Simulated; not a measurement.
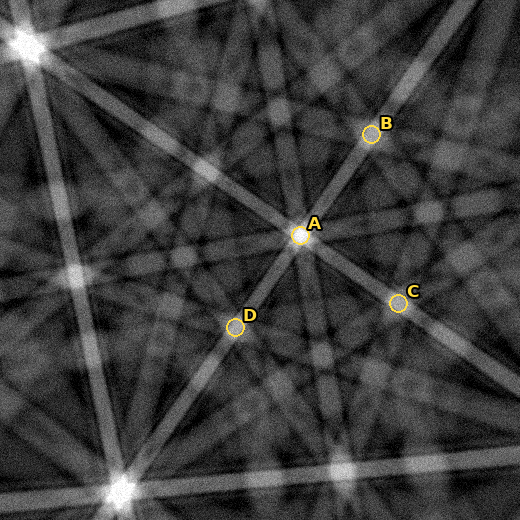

Simulated Kikuchi (electron backscatter) pattern at 10 kV: kinematic bands of width 2θ(Bragg) in gnomonic projection, seen from the camera side; the frame spans ±37° from its centre. Crystal: K, space group Fm-3m (No. 225), a = 6.663 Å. Structure: the input geometry of an electronic-structure calculation (not necessarily at equilibrium); the starting structure was generated, so it need not be a known form of this composition.

Pole A is [001] and pole B is [013].

Index the poles C and D.

Answer. C is [103], 18.4° from A and 25.8° from B. D is [0-13], 18.4° from A and 36.9° from B.

Which band joins A and B, and how wide is it?

Answer. It comes from the planes common to both zones. The strongest order is 2 0 0 with d = 3.331 Å, so the band is 2θ = 2.1° wide (λ = 0.1220 Å). Other orders of the same planes (4 0 0) lie on the same centre line with other widths.

Timing: the PBE single point behind this needed 9.3 s (wall time) on 2 threads (processor not recorded). The program was a development build.
